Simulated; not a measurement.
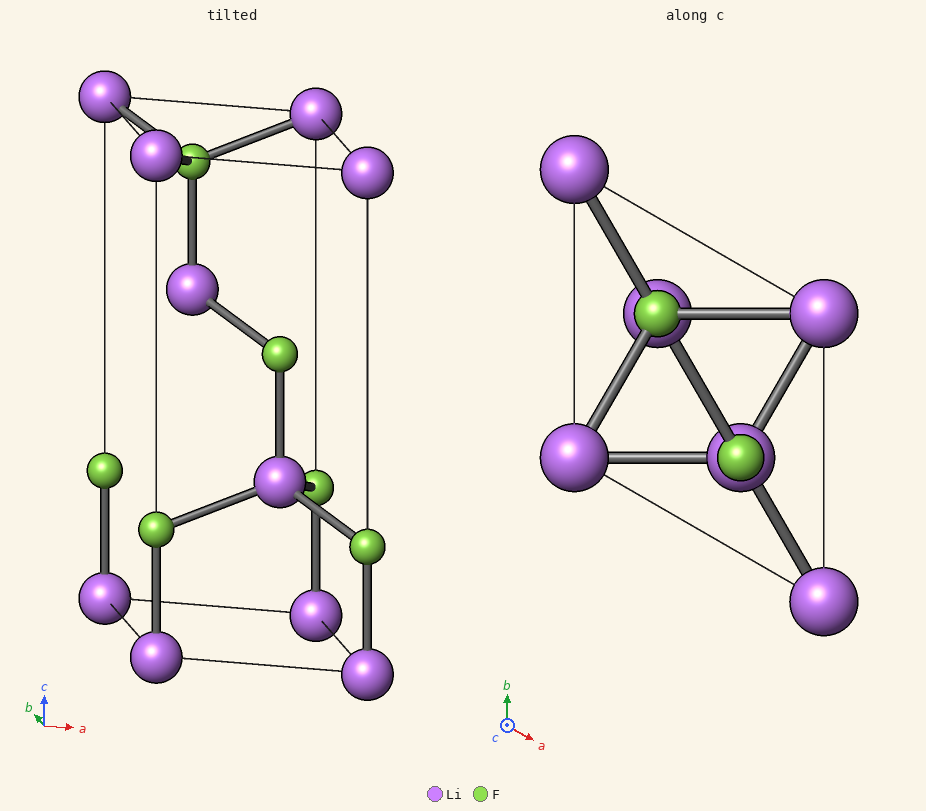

Structure drawing (ball-and-stick), viewed slightly off an axis and along the c axis. The conventional unit cell is outlined; an atom on or near a face, edge or corner is repeated at each equivalent position.

LiF, space group R3m (No. 160), a = 3.033 Å, b = 3.033 Å, c = 7.188 Å, α = 90.00°, β = 90.00°, γ = 120.00°. It goes back to a structure type filled with these elements by a generator (whether the compound takes this form wasn't checked). The cell was then strained or its atoms displaced on purpose. It was the input of a calculation with the program.

This one geometry was computed with an electronic-structure code (DFT, plane waves, PAW) at three levels of theory: r2SCAN, PBE and HSE06. It was relaxed with r2SCAN and then strained.

> Which level gives the highest pressure at this volume, and what does that say about its equilibrium volume?

Highest: PBE (5.2 GPa), which points to the largest equilibrium volume. Lowest, with the smallest volume: r2SCAN (2.1 GPa). Levels within 0.5 GPa of each other can't be told apart.

> How does the band gap change with the level of theory?

PBE: a gap of 8.02 eV, direct; r2SCAN: a gap of 8.76 eV, direct; HSE06: a gap of 10.22 eV, direct.

> Collect the results in a table.

| level | cutoff (eV) | k-mesh of the run's cell | gap (eV) | pressure (GPa) |
| --- | --- | --- | --- | --- |
| r2SCAN | 500 | 10×10×10 | 8.76 | 2.1 |
| PBE | 420 | 10×10×10 | 8.02 | 5.2 |
| HSE06 | 420 | 8×8×8 | 10.22 | 2.9 |

Gaps are taken on the k-mesh, the band path or extra points of each run.

Wall-clock times with 2 atoms in the input: PBE single point, 1.6 s; r2SCAN single point, 3.4 s; HSE06 single point, 28 s. They ran on 4 threads (processor not recorded). Launch command: `dft run input.yaml --threads 4 --pin off --max-ram 3686MiB --backend cpu --events-out ev --progress --plain --runs-dir out`. The times give a sense of scale, and aren't a controlled comparison. The program was a development build.
